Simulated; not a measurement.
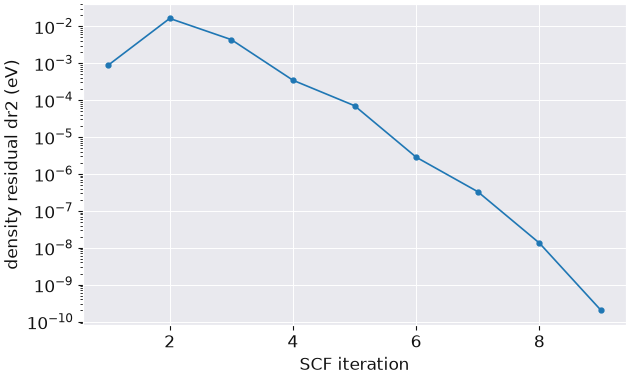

The plot shows the SCF iterations of a calculation: density residual dr2.

Os (1 atom in the cell), run with an electronic-structure code.

```
crystal:
  lattice:
    - [4.83280332, 0.0, 0.0]
    - [0.0, 4.83280332, 0.0]
    - [0.0, 0.0, 4.83280332]
  atoms:
    - { symbol: Os, position: [0.0, 0.0, 0.0] }
kpoints:
  mp_grid: { grid: [15, 15, 15] }
scf:
  occupations: { method: fermi_dirac, width: 0.05 }
  max_iter: 80
hamiltonian:
  xc: pbe
  pseudopotentials:
    kind: all_electron
    lapw: { basis_error: 0.00025 }
    dirac_shells: { Os: ["4p", "4d"] }
output:
  forces: true
  stress: true
  eigenvalues: true
```

Command:
```bash
dft run input.yaml --threads 1 --pin off --max-ram 2048MiB --backend cpu --events-out ev --progress --plain --runs-dir out
```

### Did the calculation converge?

The run converged; it took 9 iterations. The residual comes down, with one marked jump up, by a factor of about 20, at step 2.

### Read the residual at the first and at the last step drawn.

It starts near 9 × 10⁻⁴ and ends near 2 × 10⁻¹⁰ eV.

### Is anything amiss with this input?

The input holds a fault (a lattice typed in bohr). The SCF closed all the same, which doesn't make the results meaningful for the real system.

The run behind this took 14 s of wall time on one thread of Arm Neoverse V1, with a peak memory of 0.31 GiB. The host was shared, and the program was a development build.
